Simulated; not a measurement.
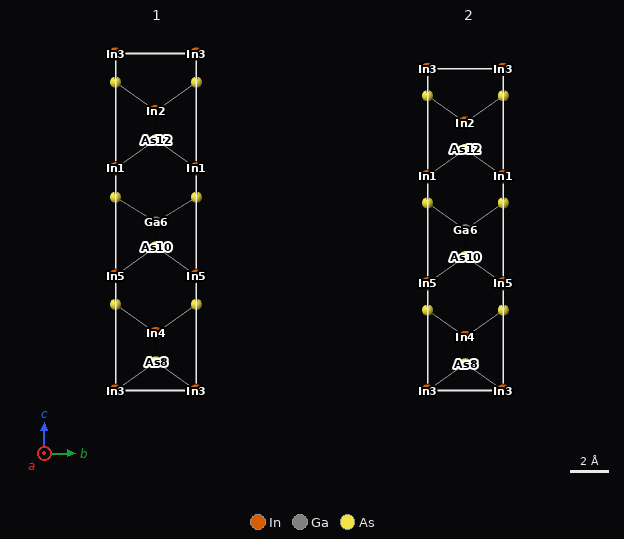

Two geometries of a crystal of In₅GaAs₆ (a generated structure, set up in P-4m2) (coarse preliminary run), drawn at one scale. One is the start of a relaxation, the other its converged end. The picture is a ball-and-stick view of the cell of the calculation, seen along the a axis.

Computed with DFT PBE, scalar-relativistic, plane waves, PAW. (plane-wave cutoff 420 eV; k-point mesh 4 × 4 × 1; occupations gaussian; smearing width 0.1 eV; no spin polarisation; cell and atoms relaxed; force threshold 0.04 eV/Å; at most 70 steps)

Which one is relaxed?

Answer. Structure 1 is the relaxed one. The energy falls by 186 meV per atom in 3 accepted moves (4 points after the start). Largest force component: 1.6 eV/Å at the start, 0.031 eV/Å at the end. The pressure goes from 13.34 to −0.08 GPa. At 1 point the geometry stayed and the basis and grid were re-selected for the new cell (energy shift of 1.2 meV per atom at most each time). The largest moves relative to the cell, 0.18 Å, are those of As atoms. Largest moves by element: As 0.18 Å, In 0.13 Å. Ga stays in place. Cell: a = b 4.085 → 4.360 Å (+6.7 %), c 17.333 → 18.162 Å (+4.8 %). Volume +19.3 %. Near-neighbour distances that change, for instance: As–In 2.502 → 2.678 Å, As–Ga 2.502 → 2.557 Å. Among the angles between lasting bonds that change: Ga–As–Ga 109.5° → 117.0°, As–Ga–As 109.5° → 117.0°, As–Ga–As 109.5° → 105.8°. The space group stays P-4m2 (No. 115). Cost: 2.9 min on 1 thread of Intel(R) Xeon(R) Processor @ 2.50GHz (Skylake/Cascade Lake) (shared host), peak memory 0.68 GiB.

Limits of the set-up: the k-point mesh may be coarse for a cell with partly filled bands.
